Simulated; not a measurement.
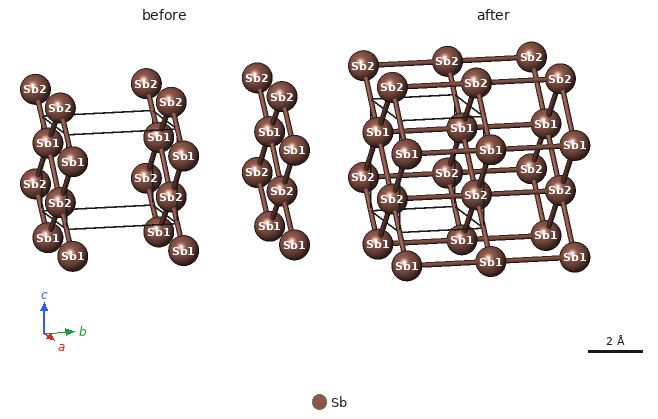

The structure of a crystal of Sb (a generated structure, set up in Pmma) (coarse preliminary run) before (left) and after (right) a relaxation, at one scale.

A ball-and-stick model of the cell of the calculation, repeated 1 × 2 × 1 with one cell outlined, seen slightly off an axis.

Theory: DFT PBE, scalar-relativistic, plane waves, PAW. (plane-wave cutoff 420 eV; k-point mesh 6 × 4 × 6; occupations gaussian; smearing width 0.1 eV; no spin polarisation; cell and atoms relaxed; force threshold 0.04 eV/Å; at most 70 steps)

Summarise the run.

Answer. The largest moves relative to the cell, 0.065 Å, are those of Sb1 and Sb2. Sb1 goes along −c. The volume changes by +4.1 %, with a 3.689 → 4.290 Å (+16.3 %), b 4.311 → 3.266 Å (−24.2 %), c 3.628 → 4.286 Å (+18.1 %). Near-neighbour distances that change, for instance: Sb1–Sb1 4.311 → 3.266 Å, Sb1–Sb2 2.511 → 3.032 Å, Sb1–Sb2 (another image) 2.666 → 3.032 Å. Among the angles between lasting bonds that change: Sb2–Sb1–Sb2 94.6° → 90.1°, Sb2–Sb1–Sb2 176.5° → 180.0°, Sb2–Sb1–Sb2 87.6° → 90.0°. The space group (tolerance 0.01 Å) goes from Pmma (No. 51) to P4/mmm (No. 123). Over 10 accepted moves (12 points after the start) the energy falls by 1436 meV per atom. Largest force component: 2 eV/Å at the start, 0.00012 eV/Å at the end. The pressure goes from 33.45 to 0.16 GPa. At 2 points the geometry stayed and the basis and grid were re-selected for the new cell (energy shift of 13.0 meV per atom at most each time).

Run time: the PBE cell relaxation behind this (2 atoms in its input) took 77 s on one thread of Arm Neoverse N1, with a peak memory of 0.34 GiB. Launch command: `dft run input.yaml --threads 1 --pin off --max-ram 2560MiB --backend cpu --events-out ev --progress --plain --runs-dir out`. The host was shared, and the program was a development build.
